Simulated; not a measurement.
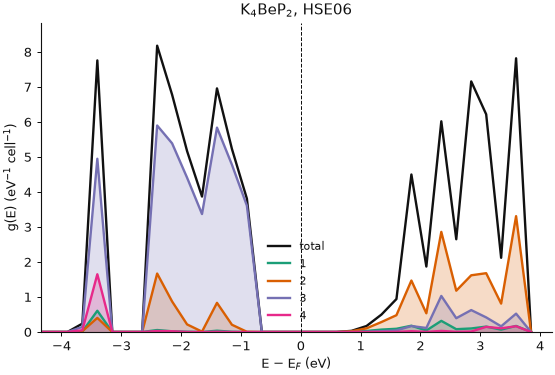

Density of states. Energies are counted from the Fermi level. The partial curves are projected on Löwdin-orthogonalised atomic shells; they sum to less than the total at higher energies, where shells without a projector contribute.

Structure: K₄BeP₂, space group R-3m, 7 atoms in the cell, a structure borrowed from another compound; a = 5.68 Å, b = 5.68 Å, c = 9.20 Å, α = 107.97°, β = 107.97°, γ = 60.00°.

Method: DFT with HSE06, PAW plane waves, no spin polarisation, 3×3×3 k mesh, 420 eV cutoff.

> The numbered curves are projections. Which is which? The candidates: Be 2s, K 4s, P 3p, P 3s.

1 is P 3s; 2 is K 4s; 3 is P 3p; 4 is Be 2s.

> Is there a gap at the Fermi level, and how wide?

There is a gap; over the k points computed it is 1.66 eV.

The structure was built from a prototype or by substitution, so it need not be a known phase. The atoms aren't at rest in this cell (largest force 0.8 eV/Å), so the relaxed material can differ. The k mesh is coarse, so the curve is spiky and fine features aren't converged.

Cost: the run behind this (7 atoms in its input) took 82 s on 2 threads (processor not recorded). The program was a development build.
